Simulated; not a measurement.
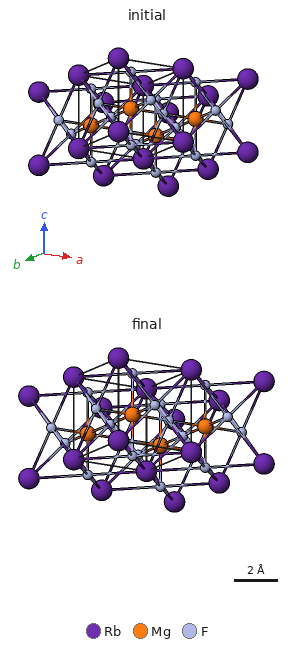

The structure of crystalline RbMgF₃ (built on the cubic perovskite type) before (top) and after (bottom) a relaxation, at one scale.

Style: ball-and-stick. Shown: the cell of the calculation, repeated 2 × 2 × 1 with one cell outlined, from a free direction.

The calculation used an electronic-structure code, DFT, PBEsol, plane waves, PAW. Set-up: plane-wave cutoff 420 eV; k-point mesh 6 × 6 × 6; occupations fermi dirac; smearing width 0.03 eV; no spin polarisation; cell and atoms relaxed; force threshold 0.01 eV/Å; at most 120 steps.

Q: Summarise the run.

A: No atom moves by more than 0.005 Å relative to the cell. The drawn cell changes as follows: a = b = c 3.611 → 4.061 Å (+12.5 %); the volume changes by +42.2 %. Among the contacts that change: Mg–Rb 3.127 → 3.517 Å, F–Rb 2.554 → 2.872 Å, F–Mg 1.806 → 2.031 Å. The space group stays Pm-3m (No. 221). The energy falls by 2.552 eV per cell of the calculation in 8 accepted moves (11 points after the start). All forces vanish by symmetry, so only the cell relaxes. The pressure goes from 57.16 to 0.01 GPa. At 3 points the geometry stayed and the basis and grid were re-selected for the new cell (energy shift of 0.330 eV per cell of the calculation at most each time).

The PBEsol relaxation behind this (5 atoms in its input) needed 6.5 s of wall time on 2 threads of AMD EPYC 7R13 (Zen 3), with a peak memory of 0.56 GiB. The command was `dft run input.yaml --threads 2 --pin off --max-ram 20275MiB --backend cpu --events-out ev --progress --plain --runs-dir out`. The host was shared, and the program was a development build.
